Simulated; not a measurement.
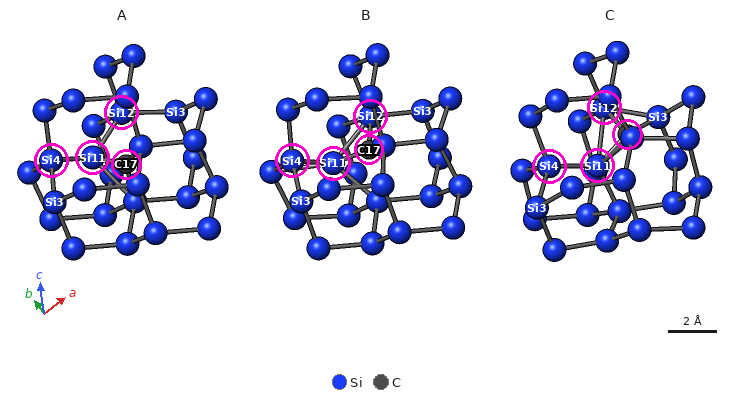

3 geometries from a converged minimum-energy path of Si with an interstitial C (17 atoms in the cell), shuffled. The picture is a ball-and-stick view of the atoms within 4.9 Å of the middle of the path, seen slightly off an axis. The atoms that move most are ringed. Bonds to atoms that aren't drawn are left out.

These are results of DFT PBE-D3(BJ), scalar-relativistic, plane waves, PAW, not measurements. Settings: plane-wave cutoff 420 eV; k-point mesh 2 × 2 × 2; Gaussian smearing 0.05 eV; spin collinear; 3 movable images; climbing image; force threshold 0.05 eV/Å; iteration limit 72; starting path by straight interpolation.

Question: Which frame is the top of the path?

Answer: B. In order along the path, whose images run from 0 to 4: C (image 0, 0.000 eV), B (image 1, +0.053 eV), A (image 2, −0.056 eV). The C atom travels furthest, 1.47 Å from end to end, along [−1 0 −3], on a path that bends up to 0.55 Å away from the straight line. It doesn't move alone: Si (0.92 Å) moves with it. Breaking: C–Si (2.01 → 3.65 Å). Forming: C–Si (3.38 → 1.83 Å).

Limits of the set-up: the k-point mesh may be coarse for a cell with partly filled bands; the periodic images lie only 7.7 Å apart, so the values are limited by the cell's size.

Cost: 30 min on 2 threads of Arm Neoverse V2, on a shared host, peak memory 1.4 GiB.

PAW datasets: the set soft_1.
